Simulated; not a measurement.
**Mending a single-point calculation on MoS2**

System: MoS2 (R-3m, 3 atoms in the cell).
Method of run 1: DFT, PBE, plane waves, PAW, no spin polarisation.

The structure was built on a prototype by a generator. Some settings of this run were made unusual or wrong on purpose. The geometry comes from this level: r2scan-rvv10. Text and figures count atoms from 1; the logs count them from 0 in places.

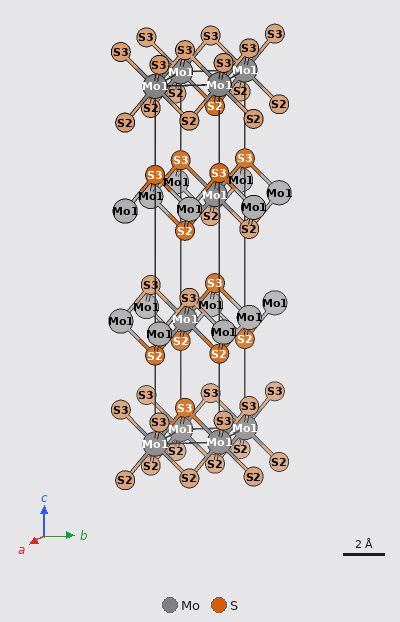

The structure (ball-and-stick view of the cell 3 times as large as that of the calculation, set on its symmetry axes, seen slightly off an axis; neighbours outside the cell are drawn fainter; atoms are numbered from 1 in the order of the input). Near neighbours in the crystal (not all of them lie inside the picture): Mo has 6 S at 2.42 Å; S has 3 Mo at 2.42 Å.

## The input, run 1
```yaml
crystal:
  lattice:
    - [1.5965300421, 0.9217570496, 6.0772315024]
    - [-1.5965300421, 0.9217570496, 6.0772315024]
    - [0.0, -1.8435140992, 6.0772315024]
  atoms:
    - { symbol: Mo, position: [0.0, 0.0, 0.0] }
    - { symbol: S, position: [0.2474267352, 0.2474267352, 0.2474267352] }
    - { symbol: S, position: [0.7525732648, 0.7525732648, 0.7525732648] }
kpoints:
  mp_grid: { grid: [1, 1, 8] }
hamiltonian:
  xc: pbe
scf:
  occupations: { method: fermi_dirac, width: 0.02 }
  n_extra_bands: 4
output:
  forces: true
  stress: true
  eigenvalues: true
```

Launched with:
```bash
dft run input.yaml --threads 4 --pin off --max-ram 3686MiB --backend cpu --events-out ev --progress --plain --runs-dir out
```

Hardware: 4 threads of Arm Neoverse V2, 24 GiB of memory available, shared host.

## Output, shortened to warnings, some set-up lines, iterations and results (run 1)
```
Warning: crystal.symmetry: narrowed to the stabiliser of the k-point mesh — unitary ops 12 → 4; excluded 8 operations that carry a point of the 1×1×8 mesh (shift [0, 0, 0]) off the mesh (the run samples exactly the mesh kpoints.mp_grid names, as under crystal.symmetry.detect: false, and its converged state has the mesh's symmetry, not the crystal's; ε∞, the Born charges and the force constants of …
Basis set: ecut = 420 eV, 1059 PW (Γ), FFT grids on a1−a3, a2−a3, a3, exchange–correlation on 48×48×90 points (8 copies of the dense FFT grid, shifted against one another)
Symmetry: 4 space group operations
k-points: 5 of 8
Initial density: superposition of atomic densities (neutral atoms: chi_scale 0, normalization atom), corrected by the library's trained network
[...]
SCF iter   1: F=—  HF=-6759.295185 eV  |F-HF|=—  |Δ(HF+E_count)|=         —  Δρ=5.46e-2  dr2=2.66e0  ethr=1.77e-3  ⟨swp⟩=6.0  Hψ=482  notcnv=0
SCF iter   2: F=—  HF=-6758.901605 eV  |F-HF|=—  |Δ(HF+E_count)|=   3.94e-1  Δρ=2.33e-2  dr2=3.14e-1  ethr=1.77e-3  ⟨swp⟩=3.2  Hψ=208  notcnv=0
SCF iter   3: F=—  HF=-6758.880239 eV  |F-HF|=—  |Δ(HF+E_count)|=   2.14e-2  Δρ=1.22e-2  dr2=8.07e-2  ethr=1.21e-3  ⟨swp⟩=3.0  Hψ=150  notcnv=0
SCF iter   4: F=—  HF=-6758.874115 eV  |F-HF|=—  |Δ(HF+E_count)|=   6.12e-3  Δρ=3.50e-3  dr2=5.49e-3  ethr=3.11e-4  ⟨swp⟩=1.8  Hψ=124  notcnv=0
SCF iter   5: F=—  HF=-6758.874499 eV  |F-HF|=—  |Δ(HF+E_count)|=   3.84e-4  Δρ=1.49e-3  dr2=1.62e-3  ethr=2.11e-5  ⟨swp⟩=1.2  Hψ=86  notcnv=0
SCF iter   6: F=—  HF=-6758.874459 eV  |F-HF|=—  |Δ(HF+E_count)|=   4.05e-5  Δρ=8.73e-4  dr2=5.46e-4  ethr=6.24e-6  ⟨swp⟩=1.0  Hψ=85  notcnv=0
SCF iter   7: F=—  HF=-6758.874445 eV  |F-HF|=—  |Δ(HF+E_count)|=   1.41e-5  Δρ=2.52e-4  dr2=5.64e-5  ethr=2.10e-6  ⟨swp⟩=1.0  Hψ=85  notcnv=0
SCF iter   8: F=—  HF=-6758.874410 eV  |F-HF|=—  |Δ(HF+E_count)|=   3.44e-5  Δρ=4.82e-5  dr2=1.81e-6  ethr=2.17e-7  ⟨swp⟩=1.0  Hψ=85  notcnv=0
SCF iter   9: F=-6758.874410 eV  HF=-6758.874410 eV  |F-HF|=7.86e-9  |Δ(HF+E_count)|=   2.06e-7  Δρ=1.12e-5  dr2=3.08e-8  ethr=3.85e-10  ⟨swp⟩=3.6  Hψ=360  notcnv=0
SCF 1 converged in 9 iterations: F = -6758.874410 eV  dr2 = 3.08e-8
SCF converged after 9 iterations
Free energy (F): -6758.874410 eV
Harris-Foulkes:  -6758.874410 eV  (|F-HF|=7.86e-9)
Internal energy: -6758.864771 eV  (E = F + TS)
E sigma→0 (E₀):  -6758.869591 eV
Entropy (-TS):   -0.009639 eV (-3.213 meV/atom)
Fermi energy:    10.752828 eV
--- Per-component energies (eV) ---
  E_band       = -143.938544
  E_kinetic    = 662.298511
  E_local      = -1912.175614  (includes V_loc(G=0)·N_el)
  E_nonlocal   = 199.084468
  E_hartree    = 732.977349
  E_xc         = -378.531424
  E_vxc        = -405.039331  (∫ρ·V_xc dr)
  E_paw        = -4402.057051  (= ΣΔE_a)
  E_vpaw       = -154.058834  (= ΣTr[D̂ρ^β])
  E_aug_tail   = 0.000046  (compensation charges beyond the density's cutoff)
  E_ewald      = -1660.461057
  E_smearing   = -0.009639  (= −TS)
  E_closure    = 0.000000  (closes the sum)
  Σ components = -6758.874410   (vs F -6758.874410, Δ=0.00e0)
--- Forces (eV/Å), atoms counted from 1 ---
  atom   1  Mo     0.00000000     0.00000000     0.00000000
  atom   2  S      0.00000000    -0.19383937     1.39354781
  atom   3  S      0.00000000     0.19383937    -1.39354781
  max |Σ_I F_I| component: 2.78e-17 eV/Å
--- Stress (GPa, compression-positive) ---
       21.022046       0.000000       0.000000
        0.000000      -1.907346      -0.193750
        0.000000      -0.193758       2.720511
  P = ⅓ Tr σ = 7.2784 GPa (72.784 kbar)
```

**What should be changed in this input?**

Some settings of this run were drawn to be unusual or wrong. It converged; results that depend on the unusual settings are not reference values. Warnings of the run: the k-point mesh lowers the symmetry that the run can use.

A run of the same system that converges differs from this input as follows (lines with − go, lines with + come):
```diff
-  mp_grid: { grid: [1, 1, 8] }
+  mp_grid: { grid: [6, 6, 6] }
```

## Output, shortened to warnings, some set-up lines, iterations and results (run 2)
```
Basis set: ecut = 420 eV, 1059 PW (Γ), FFT grids on a1−a3, a2−a3, a3, exchange–correlation on 48×48×90 points (8 copies of the dense FFT grid, shifted against one another)
Symmetry: 12 space group operations
k-points: 32 of 216
Initial density: superposition of atomic densities (neutral atoms: chi_scale 0, normalization atom), corrected by the library's trained network
[...]
SCF iter   1: F=—  HF=-6761.995453 eV  |F-HF|=—  |Δ(HF+E_count)|=         —  Δρ=6.51e-3  dr2=4.08e-2  ethr=1.77e-3  ⟨swp⟩=6.1  Hψ=3023  notcnv=0
SCF iter   2: F=—  HF=-6761.990240 eV  |F-HF|=—  |Δ(HF+E_count)|=   5.21e-3  Δρ=2.19e-3  dr2=2.22e-3  ethr=1.57e-4  ⟨swp⟩=2.0  Hψ=911  notcnv=0
SCF iter   3: F=—  HF=-6761.990344 eV  |F-HF|=—  |Δ(HF+E_count)|=   1.04e-4  Δρ=8.13e-4  dr2=5.94e-4  ethr=8.56e-6  ⟨swp⟩=2.0  Hψ=893  notcnv=0
SCF iter   4: F=—  HF=-6761.990384 eV  |F-HF|=—  |Δ(HF+E_count)|=   3.99e-5  Δρ=2.69e-4  dr2=2.20e-5  ethr=2.29e-6  ⟨swp⟩=2.4  Hψ=725  notcnv=0
SCF iter   5: F=—  HF=-6761.990370 eV  |F-HF|=—  |Δ(HF+E_count)|=   1.35e-5  Δρ=2.56e-5  dr2=2.22e-7  ethr=8.46e-8  ⟨swp⟩=2.0  Hψ=801  notcnv=0
SCF iter   6: F=-6761.990370 eV  HF=-6761.990370 eV  |F-HF|=2.17e-9  |Δ(HF+E_count)|=   2.53e-7  Δρ=5.03e-6  dr2=1.15e-8  ethr=3.85e-10  ⟨swp⟩=6.0  Hψ=2621  notcnv=0
SCF 1 converged in 6 iterations: F = -6761.990370 eV  dr2 = 1.15e-8
SCF converged after 6 iterations
Free energy (F): -6761.990370 eV
Harris-Foulkes:  -6761.990370 eV  (|F-HF|=2.17e-9)
Internal energy: -6761.988889 eV  (E = F + TS)
E sigma→0 (E₀):  -6761.989630 eV
Entropy (-TS):   -0.001482 eV (-0.494 meV/atom)
Fermi energy:    10.882964 eV
--- Per-component energies (eV) ---
  E_band       = -156.104950
  E_kinetic    = 655.319434
  E_local      = -1900.272780  (includes V_loc(G=0)·N_el)
  E_nonlocal   = 199.410511
  E_hartree    = 723.590354
  E_xc         = -378.032512
  E_vxc        = -404.388819  (∫ρ·V_xc dr)
  E_paw        = -4401.542884  (= ΣΔE_a)
  E_vpaw       = -153.356391  (= ΣTr[D̂ρ^β])
  E_aug_tail   = 0.000046  (compensation charges beyond the density's cutoff)
  E_ewald      = -1660.461057
  E_smearing   = -0.001482  (= −TS)
  E_closure    = 0.000000  (closes the sum)
  Σ components = -6761.990370   (vs F -6761.990370, Δ=0.00e0)
--- Forces (eV/Å), atoms counted from 1 ---
  atom   1  Mo    -0.00000000     0.00000000     0.00000000
  atom   2  S     -0.00000000     0.00000000    -0.11021396
  atom   3  S     -0.00000000     0.00000000     0.11021396
  max |Σ_I F_I| component: 4.63e-18 eV/Å
--- Stress (GPa, compression-positive) ---
        1.599235       0.000000       0.000000
        0.000000       1.599235       0.000000
        0.000000       0.000000       3.375860
  P = ⅓ Tr σ = 2.1914 GPa (21.914 kbar)
```

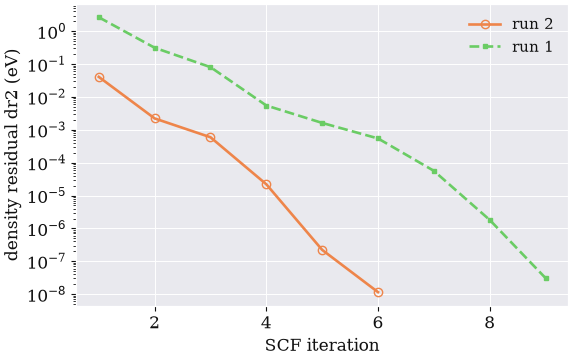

Convergence of the two runs: density residual dr2 against the SCF iteration. Run 2 takes 6 iterations in all, and run 1 takes 9.

## The two runs side by side

| quantity | run 1 | run 2 |
| --- | --- | --- |
| outcome | converged | converged |
| free energy per atom (eV) | −2252.9581 | −2253.9968 |
| energy per atom, smearing taken to zero (eV) | −2252.9565 | −2253.9965 |
| pressure (GPa) | 7.28 | 2.19 |
| largest force (eV/Å) | 1.407 | 0.110 |
| SCF iterations | 9 | 6 |
| irreducible k-points | 5 | 32 |
| plane waves at Γ | 1059 | 1059 |

The free energy of run 2 is 1038.7 meV per atom lower, which measures how much it depends on this numerical setting. The pressure goes from 7.28 to 2.19 GPa. The largest force goes from 1.407 to 0.110 eV/Å. The SCF takes 6 iterations against 9. The irreducible k-points go from 5 to 32.

Cost: of two timed runs behind this (inputs of 3 atoms), the shorter needed 0.35 s of wall time and the longer 0.56 s, on 4 threads of Arm Neoverse V2. Among them: PBE single point, 0.56 s. The machines were shared, and the program was a development build.
